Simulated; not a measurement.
# Single-point calculation, with input and output: BaCr₂As₂ (part 1 of 2)

- system: BaCr₂As₂ (I4/mmm, 10 atoms in the cell)
- method: DFT PBE, scalar-relativistic, plane waves, PAW, spin-polarised

Figures and captions count atoms from 1; the log counts them from 0 in places.

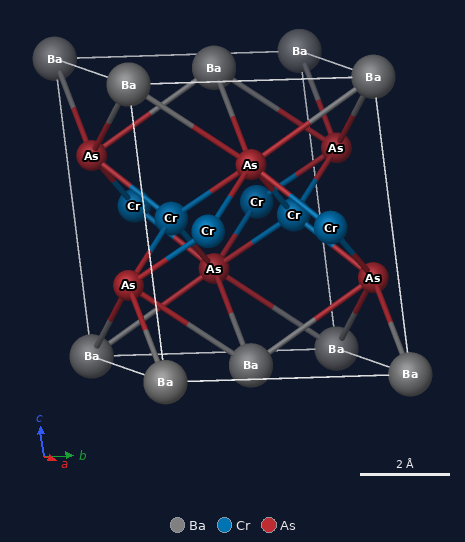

Fig. 1: The structure as given in the input (ball-and-stick view of the reduced cell, seen slightly off an axis). Near neighbours in the crystal (not all of them lie inside the picture): Ba has 8 As at 3.48 Å; Cr has 4 As at 2.45 Å; As has 4 Ba at 3.48 Å and 4 Cr at 2.45 Å.

### Summary

- outcome: converged
- space group (tolerance 0.01 Å): I4/mmm (139)
- electrons treated: 136
- free energy: −44839.3168 eV
- Fermi energy: 11.840 eV
- gap on the k-point mesh: none (metallic)
- net moment of the cell: 9.36 μB
- integrated absolute moment: 10.48 μB
- pressure: −0.01 GPa
- largest force (length of the vector): 0.010 eV/Å
- hardware: 2 threads of Intel Xeon @ 2.90GHz (Ice Lake), 64 GiB of memory available, shared host
- wall time: 88 s (CPU time 2.8 min)
- peak memory: 1.6 GiB

### Input
```yaml
crystal:
  lattice:
    - [2.0539873664, -2.0539873664, -6.5051955324]
    - [2.0539873664, -2.0539873664, 6.5051955324]
    - [-4.1079747329, -4.1079747329, 0.0]
  atoms:
    - { symbol: Ba, position: [0.0, 0.0, 0.0] }
    - { symbol: Cr, position: [-0.5, 0.0, -0.25], spin: 2.0 }
    - { symbol: Cr, position: [0.0, 0.5, -0.25], spin: 2.0 }
    - { symbol: As, position: [-0.3526693458, 0.3526693458, 0.0] }
    - { symbol: As, position: [-0.6473306542, 0.6473306542, 0.0] }
    - { symbol: Ba, position: [0.5, 0.5, 0.5] }
    - { symbol: Cr, position: [0.0, 0.5, 0.25], spin: 2.0 }
    - { symbol: Cr, position: [0.5, 1.0, 0.25], spin: 2.0 }
    - { symbol: As, position: [0.1473306542, 0.8526693458, 0.5] }
    - { symbol: As, position: [-0.1473306542, 1.1473306542, 0.5] }
basis:
  ecutwfc: 420
  ecutrho_ratio: 4
kpoints:
  mp_grid: { grid: [6, 6, 6] }
hamiltonian:
  xc: pbe
scf:
  occupations: { method: gaussian, width: 0.05 }
  lower_state_search: "off"
output:
  forces: true
  stress: true
  eigenvalues: true
  populations: true
magnetization:
  spin_polarized: true
```

Launched with:
```bash
dft run input.yaml --threads 2 --pin off --max-ram 5120MiB --backend cpu --events-out ev --progress --plain --runs-dir out
```

### The program's output
```
Engine: dft, x86_64-unknown-linux-gnu
Pseudopotentials: kind: paw
Pseudopotential: Ba, paw, valence charge 10, recommended cutoff 420 eV (normal), Ba.paw
Pseudopotential: Cr, paw, valence charge 14, recommended cutoff 420 eV (normal), Cr.paw
Pseudopotential: As, paw, valence charge 15, recommended cutoff 420 eV (normal), As.paw
Functional definition: PBE
  parameter kappa = 0.804
  parameter beta = 0.06672455060314922
  exchange = pbe_x(kappa = kappa, mu = beta*pi^2/3)
  correlation = pbe_c(beta = beta)
Crystal: 10 atoms, lattice volume = 219.556 Å³
Basis set: ecut = 420 eV, 4299 PW (Γ), exchange–correlation on 96×96×80 points (8 copies of the dense FFT grid, shifted against one another)
Bands: 87, of which v1, the nominal top of the filled ones, is band 68 counted from 1 (67 counted from 0)
Symmetry: 16 space group operations
Space group: I4/mmm (ITA 139), of the structure as read, at distance tolerance 6.0e-5 Å
Magnetic group: BNS 139.531 (UNI 1191), of the structure as read, at distance tolerance 6.0e-5 Å
k-points: 52 of 216
Non-local potential: Ba, projectors of the file, l = 0: 3, l = 1: 2, l = 2: 2, l = 3: 2
Non-local potential: Cr, projectors of the file, l = 0: 3, l = 1: 2, l = 2: 3, l = 3: 1
Non-local potential: As, projectors of the file, l = 0: 2, l = 1: 2, l = 2: 3, l = 3: 1
PAW form: soft (Blöchl's): semilocal exchange-correlation on the pseudo side does not see the compensation charge
PAW one-centre angular grid: Ba, 194 points (default); XC on 64 Gauss nodes
PAW one-centre angular grid: Cr, 590 points (default); XC on 64 Gauss nodes
PAW one-centre angular grid: As, 590 points (default); XC on 64 Gauss nodes
Initial density: superposition of atomic densities (chi_scale 0.1, normalization cell, long waves kept (reshape's long-wave potential 0.03 eV rms))
Starting moments: Σ|m| = 8 μB on 4 of 10 sites
Initial wavefunctions: pseudopotential atomic-orbital guess
Functional: x = pbe(κ = 0.804, μ = 0.2195149727645171), c = pbe(β = 0.06672455060314922)
SCF iter   1: F=—  HF=-44848.378901 eV  |F-HF|=—  |Δ(HF+E_count)|=         —  Δρ=1.32e-1 (↑1.32e-1 ↓4.18e-2)  dr2=1.16e2  dr2_m=5.11e0  M=3.944 μB ∫|m|=4.857 μB  β_m=0.30  ethr=3.10e-3  ⟨swp⟩=8.9  Hψ=41207  notcnv=0  defer=9
preconditioner: auto → Kerker (q_TF=auto, 2.519 Å⁻¹)  [metal: Δε(μ)=0.012 eV  Ē_g=8.369 eV  σ=0.050 eV  W_gap=0.13  n_scr=62 (ndim 8)  ℏωp=19.4 eV  f_vac=0.000  D(μ)=9.26/eV (n_scr^D=74)]
spin=Collinear: Kerker preconditioning applied to the charge; magnetization (m = ρ↑ − ρ↓) channel mixes plain (no charge-response kernel on spin).
SCF iter   2: F=—  HF=-44840.271051 eV  |F-HF|=—  |Δ(HF+E_count)|=    8.11e0  Δρ=3.84e-2 (↑3.84e-2 ↓2.37e-2)  dr2=6.58e0  dr2_m=4.23e-1  M=7.910 μB ∫|m|=8.644 μB  β_m=1.00  ethr=3.10e-3  ⟨swp⟩=3.7  Hψ=20726  notcnv=0  defer=1049
SCF iter   3: F=—  HF=-44839.527167 eV  |F-HF|=—  |Δ(HF+E_count)|=   7.44e-1  Δρ=1.29e-2 (↑1.24e-2 ↓1.29e-2)  dr2=1.91e0  dr2_m=2.08e-2  M=8.148 μB ∫|m|=9.101 μB  β_m=1.00  ethr=3.10e-3  ⟨swp⟩=3.0  Hψ=13837  notcnv=0  defer=1022
SCF iter   4: F=—  HF=-44839.136413 eV  |F-HF|=—  |Δ(HF+E_count)|=   3.91e-1  Δρ=6.26e-3 (↑5.18e-3 ↓6.26e-3)  dr2=1.63e-1  dr2_m=3.85e-2  M=8.666 μB ∫|m|=9.611 μB  β_m=1.00  ethr=1.40e-3  ⟨swp⟩=3.0  Hψ=11760  notcnv=0  defer=1022
SCF iter   5: F=—  HF=-44839.175970 eV  |F-HF|=—  |Δ(HF+E_count)|=   3.96e-2  Δρ=5.42e-3 (↑5.42e-3 ↓2.64e-3)  dr2=1.03e-1  dr2_m=2.26e-2  M=8.969 μB ∫|m|=9.959 μB  β_m=1.00  ethr=1.20e-4  ⟨swp⟩=3.2  Hψ=17570  notcnv=0  defer=1020
SCF iter   6: F=—  HF=-44839.211160 eV  |F-HF|=—  |Δ(HF+E_count)|=   3.52e-2  Δρ=2.35e-3 (↑2.35e-3 ↓8.29e-4)  dr2=1.71e-2  dr2_m=4.35e-3  M=9.069 μB ∫|m|=10.105 μB  β_m=0.30  ethr=7.60e-5  ⟨swp⟩=2.2  Hψ=14915  notcnv=0  defer=1018
Mixer restart at iter 6: flushing history
spin-set hold released at iteration 6 (site moments contracting): the magnetisation degrees of freedom join the quasi-Newton model from the next iteration; the mixer history was flushed
SCF iter   7: F=—  HF=-44839.256925 eV  |F-HF|=—  |Δ(HF+E_count)|=   4.58e-2  Δρ=1.77e-3 (↑1.17e-3 ↓1.77e-3)  dr2=4.20e-3  dr2_m=3.75e-3  M=9.106 μB ∫|m|=10.149 μB  β_m=0.61  ethr=1.26e-5  ⟨swp⟩=2.1  Hψ=15160  notcnv=0  defer=1018
SCF iter   8: F=—  HF=-44839.320178 eV  |F-HF|=—  |Δ(HF+E_count)|=   6.33e-2  Δρ=4.75e-3 (↑4.75e-3 ↓5.16e-4)  dr2=6.50e-2  dr2_m=1.14e-2  M=9.253 μB ∫|m|=10.356 μB  β_m=0.55  ethr=3.09e-6  ⟨swp⟩=2.8  Hψ=17842  notcnv=0  defer=1020
SCF iter   9: F=—  HF=-44839.315373 eV  |F-HF|=—  |Δ(HF+E_count)|=   4.81e-3  Δρ=1.24e-3 (↑1.24e-3 ↓1.11e-3)  dr2=3.12e-4  dr2_m=2.72e-3  M=9.305 μB ∫|m|=10.415 μB  β_m=0.70  ethr=3.09e-6  ⟨swp⟩=2.7  Hψ=17765  notcnv=0  defer=1007
SCF iter  10: F=—  HF=-44839.316703 eV  |F-HF|=—  |Δ(HF+E_count)|=   1.33e-3  Δρ=6.76e-4 (↑6.76e-4 ↓2.34e-4)  dr2=6.48e-4  dr2_m=3.89e-4  M=9.340 μB ∫|m|=10.466 μB  β_m=0.74  ethr=2.29e-7  ⟨swp⟩=2.1  Hψ=15324  notcnv=0  defer=1007
SCF iter  11: F=—  HF=-44839.316790 eV  |F-HF|=—  |Δ(HF+E_count)|=   8.72e-5  Δρ=5.56e-5 (↑5.56e-5 ↓3.67e-5)  dr2=1.85e-5  dr2_m=1.77e-6  M=9.353 μB ∫|m|=10.484 μB  β_m=0.87  ethr=2.29e-7  ⟨swp⟩=2.0  Hψ=14121  notcnv=0  defer=1007
SCF iter  12: F=—  HF=-44839.316766 eV  |F-HF|=—  |Δ(HF+E_count)|=   2.37e-5  Δρ=1.64e-5 (↑1.19e-5 ↓1.64e-5)  dr2=2.79e-6  dr2_m=9.45e-8  M=9.355 μB ∫|m|=10.487 μB  β_m=0.94  ethr=1.36e-8  ⟨swp⟩=2.0  Hψ=14310  notcnv=0  defer=1007
SCF iter  13: F=—  HF=-44839.316767 eV  |F-HF|=—  |Δ(HF+E_count)|=   9.88e-7  Δρ=7.47e-6 (↑7.47e-6 ↓4.40e-6)  dr2=4.39e-7  dr2_m=2.91e-8  M=9.356 μB ∫|m|=10.489 μB  β_m=0.97  ethr=2.05e-9  ⟨swp⟩=2.0  Hψ=12790  notcnv=0  defer=1007
SCF iter  14: F=—  HF=-44839.316767 eV  |F-HF|=—  |Δ(HF+E_count)|=   9.80e-8  Δρ=8.67e-6 (↑8.67e-6 ↓5.70e-6)  dr2=7.66e-7  dr2_m=8.05e-9  M=9.356 μB ∫|m|=10.489 μB  β_m=0.93  ethr=7.35e-11  ⟨swp⟩=13.6  Hψ=49961  notcnv=0
SCF iter  15: F=—  HF=-44839.316767 eV  |F-HF|=—  |Δ(HF+E_count)|=   5.90e-8  Δρ=3.59e-6 (↑3.59e-6 ↓2.15e-6)  dr2=1.13e-7  dr2_m=1.39e-9  M=9.356 μB ∫|m|=10.489 μB  β_m=0.71  ethr=3.23e-10  ⟨swp⟩=2.0  Hψ=9352  notcnv=0
SCF iter  16: F=-44839.316767 eV  HF=-44839.316767 eV  |F-HF|=2.61e-9  |Δ(HF+E_count)|=   1.38e-8  Δρ=8.44e-7 (↑8.44e-7 ↓3.76e-7)  dr2=3.48e-9  dr2_m=1.57e-10  M=9.356 μB ∫|m|=10.489 μB  ethr=7.35e-11  ⟨swp⟩=3.2  Hψ=23762  notcnv=0
SCF 1 converged in 16 iterations: F = -44839.316767 eV  dr2 = 3.48e-9
  greatest PAW one-centre occupation: 1.000 electrons in one spin orbital (limit 2), on the Cr atom at site 7 (counted from 0), in its partial waves of l = 0
```

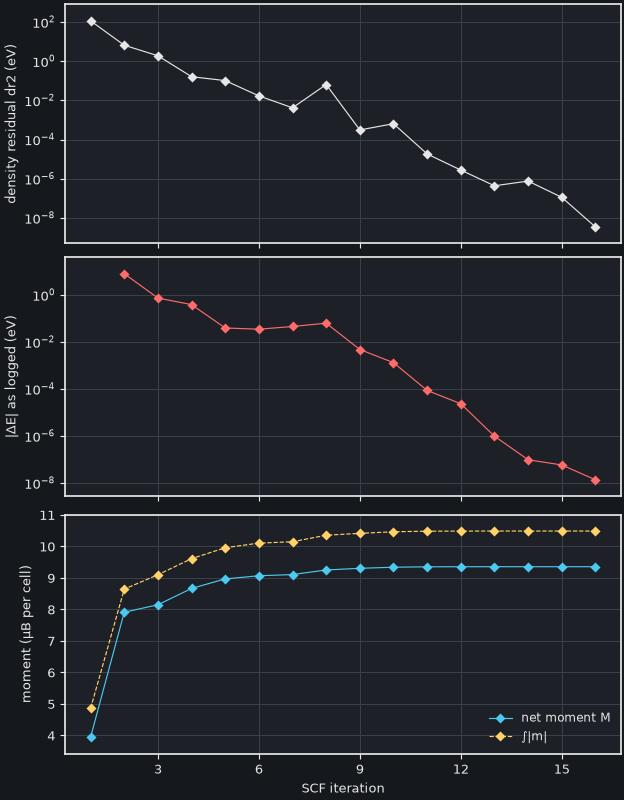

Fig. 2: Convergence of the self-consistent field: density residual dr2, size of the energy change and magnetic moment against the SCF iteration. The residual falls unevenly and jumps up by a factor of two or more 2 times on the way down. The net moment goes from 3.9 to 9.4 μB per cell.

```
SCF converged after 16 iterations
Magnetization: 9.3559 μB (72.6779 up, 63.3221 down)
Absolute magnetization: 10.4819 μB (∫|ρ↑−ρ↓|, with the PAW one-centre terms)
Spin contamination: 0.3360 ħ² per cell (⟨S²⟩ above its minimum at these occupations)
Per-site moments (μB) at R_I (Å): [(-0.011146675763688703, 1.4355926468085776), (2.157958977478975, 1.0106789735531974), (2.1579589774789745, 1.0106789735531974), (-0.07812210262368677, 1.0106789735531974), (-0.07812210262368655, 1.0106789735531974), (-0.011146675763688657, 1.4355926468085776), (2.157958977478975, 1.0106789735531974), (2.157958977478975, 1.0106789735531974), (-0.07812210262368692, 1.0106789735531976), (-0.07812210262368677, 1.0106789735531976)]
Free energy (F): -44839.316767 eV
Harris-Foulkes:  -44839.316767 eV  (|F-HF|=2.61e-9)
Internal energy: -44839.308587 eV  (E = F + TS)
E sigma→0 (E₀):  -44839.312677 eV
Entropy (-TS):   -0.008180 eV (-0.818 meV/atom)
Fermi energy:    11.839605 eV
--- Per-component energies (eV) ---
  E_band       = -1857.618870
  E_kinetic    = 2126.302732
  E_local      = -17609.083907  (includes V_loc(G=0)·N_el)
  E_nonlocal   = -2238.595336
  E_hartree    = 8642.498285
  E_xc         = -1211.823183
  E_vxc        = -1301.220230  (∫ρ·V_xc dr)
  E_paw        = -22585.258940  (= ΣΔE_a)
  E_vpaw       = -120.024783  (= ΣTr[D̂ρ^β])
  E_aug_tail   = 0.001376  (compensation charges beyond the density's cutoff)
  E_ewald      = -11963.349615
  E_smearing   = -0.008180  (= −TS)
  E_closure    = -0.000000  (closes the sum)
  Σ components = -44839.316767   (vs F -44839.316767, Δ=0.00e0)
--- Forces (eV/Å), atoms counted from 1 ---
  atom   1  Ba     0.00000000    -0.00000000    -0.00000000
  atom   2  Cr     0.00000000    -0.00000000     0.00000000
  atom   3  Cr    -0.00000000     0.00000000     0.00000000
  atom   4  As    -0.00000000     0.00000000    -0.01033354
  atom   5  As     0.00000000    -0.00000000     0.01033354
  atom   6  Ba     0.00000000    -0.00000000    -0.00000000
  atom   7  Cr    -0.00000000    -0.00000000     0.00000000
  atom   8  Cr    -0.00000000     0.00000000     0.00000000
  atom   9  As    -0.00000000    -0.00000000    -0.01033354
  atom  10  As     0.00000000    -0.00000000     0.01033354
  max |Σ_I F_I| component: 1.95e-18 eV/Å
```
